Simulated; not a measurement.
WSe$_{4}$

Input file:

```
crystal:
  lattice:
    - [5.4801149598, 0.0, 0.0]
    - [0.0, 5.4801149598, 0.0]
    - [0.0, 0.0, 5.4801149598]
  atoms:
    - { symbol: W, position: [0.0, 0.0, 0.0] }
    - { symbol: Se, position: [0.2444537889, 0.2444537889, 0.2444537889] }
    - { symbol: Se, position: [0.7555462111, 0.7555462111, 0.2444537889] }
    - { symbol: Se, position: [0.2444537889, 0.7555462111, 0.7555462111] }
    - { symbol: Se, position: [0.7555462111, 0.2444537889, 0.7555462111] }
basis:
  ecutwfc: 420
kpoints:
  mp_grid: { grid: [8, 8, 8] }
hamiltonian:
  xc: pbe
scf:
  occupations: { method: gaussian, width: 0.1 }
output:
  forces: true
  stress: true
  eigenvalues: true
  write_density: true
  write_potential: true
  elf: true
  volumetric_format: npy
relax:
  adjacent_minimum: "off"
  f_tol: 0.01
  max_steps: 80
  cell: { stress_tol: 0.05 }
```

Run with:

```sh
dft run input.yaml --threads 1 --pin off --max-ram 2560MiB --backend cpu --events-out ev --progress --plain --runs-dir out
```

Below, planes, directions and counts refer to the conventional cell (a = 5.46 Å, b = 5.46 Å, c = 5.46 Å, α = 90.00°, β = 90.00°, γ = 90.00°).

The fields are those of the relaxed geometry.

Space group P-43m; a structure generated by program, which may or may not match a known phase.

Theory: DFT PBE, scalar-relativistic, plane waves, PAW.

Core electrons are frozen (PAW), and the valence fields are smoothed inside the atomic spheres.

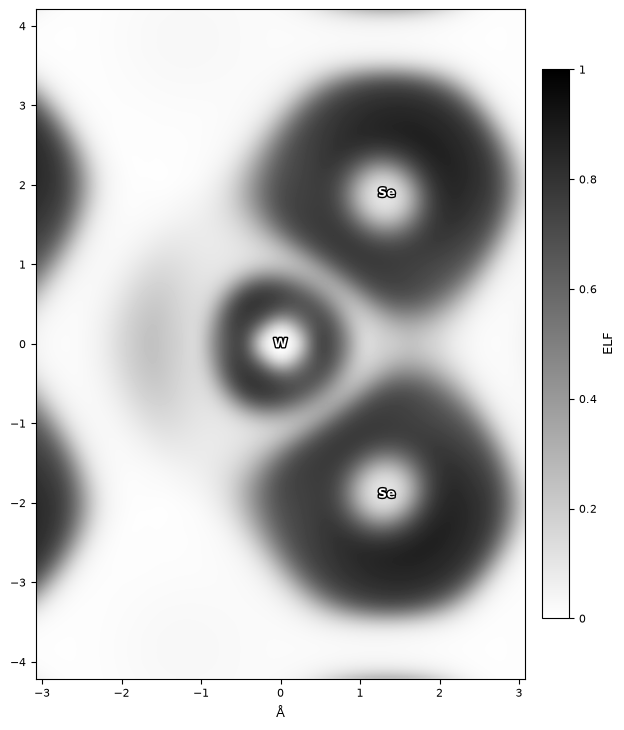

Figure 1. Electron localisation function on the (101̄) plane of the conventional cell.

### What does the map show?

- Atoms in the plane: W and Se.
- W–Se (2.32 Å): the ELF is about 0.55 at the midpoint.
- The features right at W lie inside the PAW spheres, where the map follows smoothed inner orbitals and isn't to be read closely.

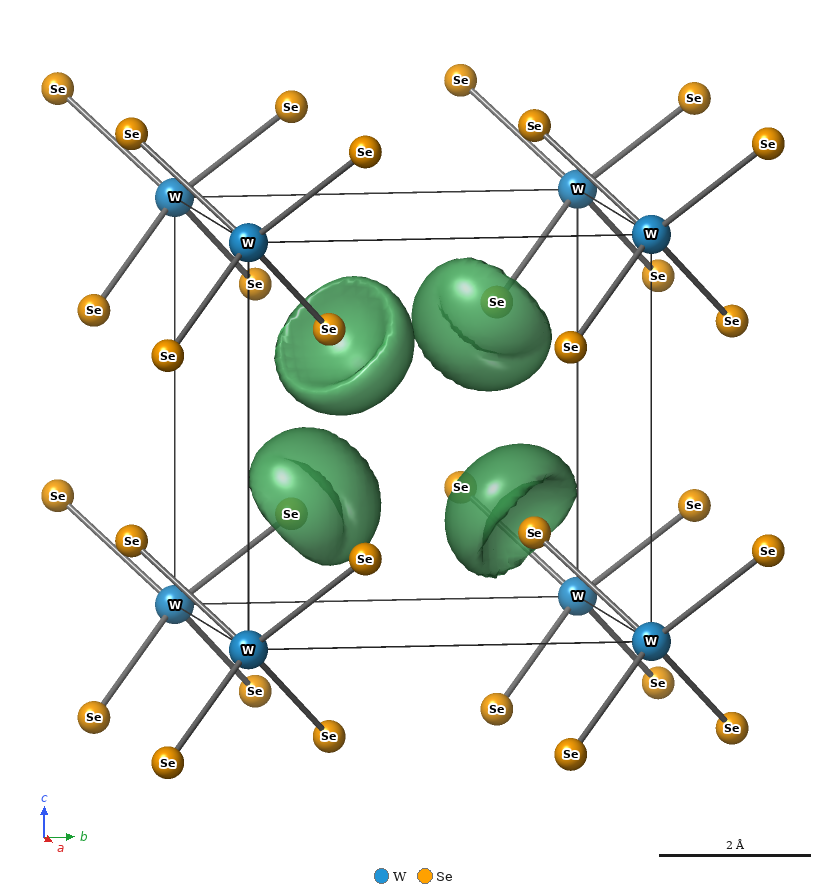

Figure 2. Isosurface of the electron localisation function at 0.8 (green), seen slightly off an axis. Core shells and regions of very low density are left out. Sticks mark near contacts.

### Identify the bonds, lone pairs and shells in this picture.

The ELF exceeds this value in four lobes on Se, pointing away from the bonds (lone pairs, which may merge into one lobe), counted in one cell of 5 atoms. Regions shared between cells count once.

### Does the calculation make it a metal, or give it a gap?

It has no gap at the Fermi level in this calculation; for some compounds with open d or f shells that is a failure of the functional, or of the magnetic order tried, and not a property.

The PBE cell relaxation behind this (5 atoms in its input) took 99 s (wall time) on one thread of Intel Xeon Platinum 8375C (Ice Lake), with a peak memory of 0.56 GiB. The host was shared with other jobs. The program was a development build.
